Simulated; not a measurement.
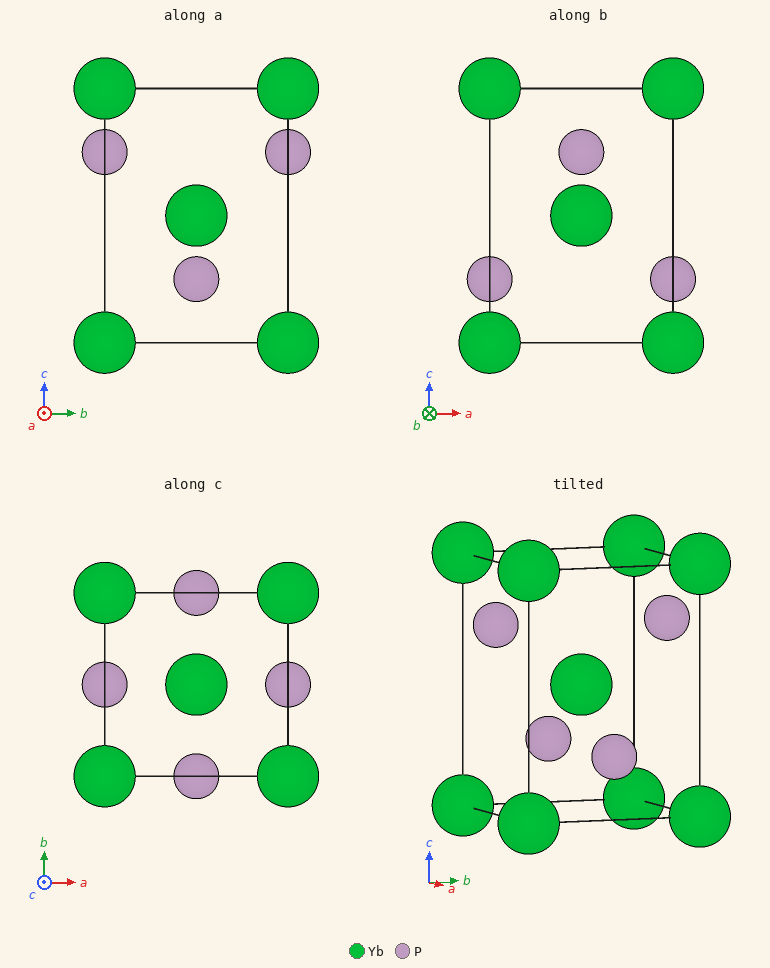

We look at a spheres-only model of the crystal along the a axis, along the b axis, along the c axis and slightly off an axis. Atoms at the boundary of the conventional unit cell (the box) are drawn once for each face, edge or corner they touch.

Lattice parameters: a = 4.560 Å, b = 4.560 Å, c = 6.320 Å, α = 90.00°, β = 90.00°, γ = 90.00°.

Express the structure as a table of Wyckoff sites.

Space group I-4m2 (No. 119).
```tsv
atom	site	x	y	z
Yb	2a	0.0000	0.0000	0.0000
P	2c	0.5000	0.0000	0.7500
```

The structure comes from a structure type filled with these elements by a generator (whether the compound takes this form wasn't checked). The cell was then strained or its atoms displaced on purpose. It was run through an electronic-structure code as a DFT input.

Timing: the PBE+U single point behind this (2 atoms in its input) took 57 s (wall time) on 2 threads (processor not recorded). The program was a development build.
